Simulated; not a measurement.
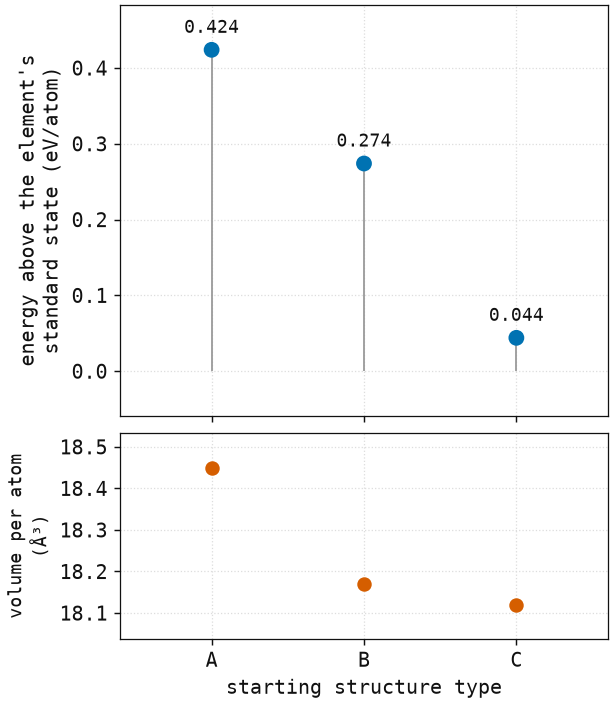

The figure shows the energy above the element's standard state of each starting structure type, with the volume per atom below, for Ta. The labels are replaced by letters. In alphabetical order the cases are: beta-tungsten (A15); black phosphorus type; dhcp.

How it was computed, with an electronic-structure code: a formula put on the sites of a structure type, uncorrected energy per atom over the elements' standard states (H N O F Cl as gases), plane-wave PAW DFT, cell and atoms relaxed at 0 K and 0 GPa, spin start parallel or as listed, metals to 4 meV/atom. Level: PBEsol, no spin polarisation.

wave cutoff 420 eV.

The names give the starting types; a cell can relax into another structure.

Q: Which letter stands for which starting structure type?

A: A: black phosphorus type (0.424 eV/atom); B: dhcp (0.274 eV/atom); C: beta-tungsten (A15) (0.044 eV/atom).

Timing: 3 timed runs behind this (PBEsol cell relaxation; inputs of 2 to 8 atoms) needed 48 s to 2.8 min of wall time each, on one thread (processor not recorded). The program was a development build.
